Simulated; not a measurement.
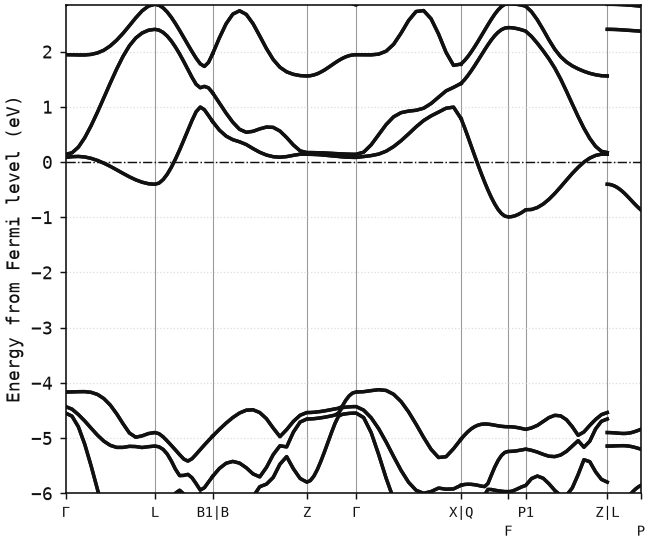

Band structure. Energies are counted from the Fermi level.

The input:

```yaml
crystal:
  lattice:
    - [1.51803, 0.87643, 4.67847]
    - [-1.51803, 0.87643, 4.67847]
    - [0.0, -1.75287, 4.67847]
  atoms:
    - { symbol: Ta, position: [0.5, 0.5, 0.5] }
    - { symbol: O, position: [0.75389, 0.75389, 0.75389] }
    - { symbol: O, position: [0.24611, 0.24611, 0.24611] }
hamiltonian:
  xc: r2scan
  pseudopotentials: { kind: paw_fr }
magnetization:
  noncollinear: true
  spin_orbit: true
kpoints:
  mp_grid: { grid: [7, 7, 7] }
  band_path:
    path:
      - [[0.0, 0.0, 0.0], [0.5, 0.0, 0.0], [0.5, 0.1900625339, -0.1900625339]]
      - [[0.8099374661, 0.5, 0.1900625339], [0.5, 0.5, 0.5], [0.0, 0.0, 0.0], [0.345031267, 0.0, -0.345031267]]
      - [[0.654968733, 0.345031267, 0.0], [0.5, 0.5, 0.0], [0.654968733, 0.654968733, 0.1900625339], [0.5, 0.5, 0.5]]
      - [[0.5, 0.0, 0.0], [0.8099374661, 0.345031267, 0.345031267]]
    npoints: 14
scf:
  occupations: { method: fermi_dirac, width: 0.05 }
  n_extra_bands: 7
output:
  forces: true
  stress: true
  eigenvalues: true
  fatbands: true
```

System: TaO2, space group R-3m (No. 166), 3 atoms in the primitive cell.

Method: r2SCAN, built-in PAW, spin-orbit coupling, no magnetisation, 7×7×7 k mesh, 500 eV cutoff, Fermi-Dirac smearing of 0.05 eV.

Is there a gap at the Fermi level?

A metal: 2 spinor bands cross the Fermi level along this path (the two partners of a degenerate pair count as two).

Which levels at Γ lie nearest to the Fermi level?

At Γ the nearest levels lie 4.17 eV below and 0.08 eV above the Fermi level.

The PAW data sets were made with another functional. The k mesh is thin for a metal, so its Fermi level is uncertain. The cell was built by a generator and needn't be a form met in nature. In reduced coordinates of the cell that was run, L is (0.5, 0, 0), B1 is (0.5, 0.19, −0.19), B is (0.81, 0.5, 0.19), Z is (0.5, 0.5, 0.5), X is (0.345, 0, −0.345), Q is (0.655, 0.345, 0), F is (0.5, 0.5, 0), P1 is (0.655, 0.655, 0.19) and P is (0.81, 0.345, 0.345).

Time and hardware: the r2SCAN band structure with spin-orbit coupling behind this (3 atoms in its input) took 31 s on 2 threads of Arm Neoverse V2, with a peak memory of 0.56 GiB. Command: `dft run input.yaml --threads 2 --pin off --max-ram 5632MiB --backend cpu --events-out ev --progress --plain --runs-dir out`. The host was shared, and the program was a development build.
